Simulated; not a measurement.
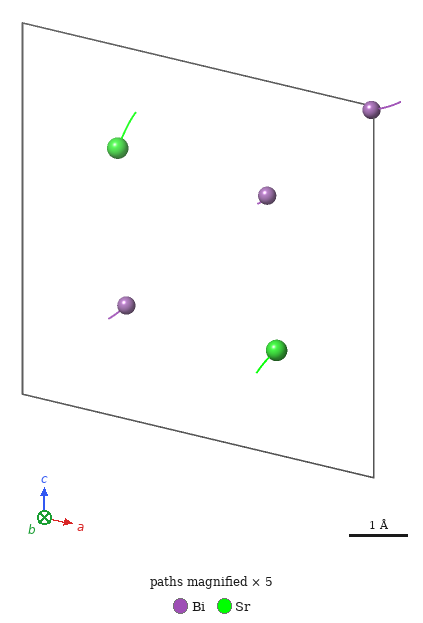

Molecular dynamics of a 5-atom cell of Sr2Bi3, 60 fs long. Lines trace each atom's path, in the colour of its element; spheres stand at the starting positions. The excursions are magnified 5 times. Seen along the b axis in the simulation cell.

Theory: DFT, PAW plane waves, PBE. Set-up: plane-wave cutoff 420 eV; k-point mesh 3 × 4 × 3; Gaussian smearing 0.1 eV; constant energy (NVE); velocities drawn for 300 K; time step 1.5 fs.

### Describe the motion.

Root-mean-square distances from the starting positions over the second half, with the common drift of all atoms taken out: Sr 0.10 Å, Bi 0.08 Å. The run lasts only 60 fs, too short to tell vibration from diffusion.

The run behind this (5 atoms in its input) took 3.6 min of wall time on 2 threads of Arm Neoverse N1, with a peak memory of 0.52 GiB. The host was shared, and the program was a development build.
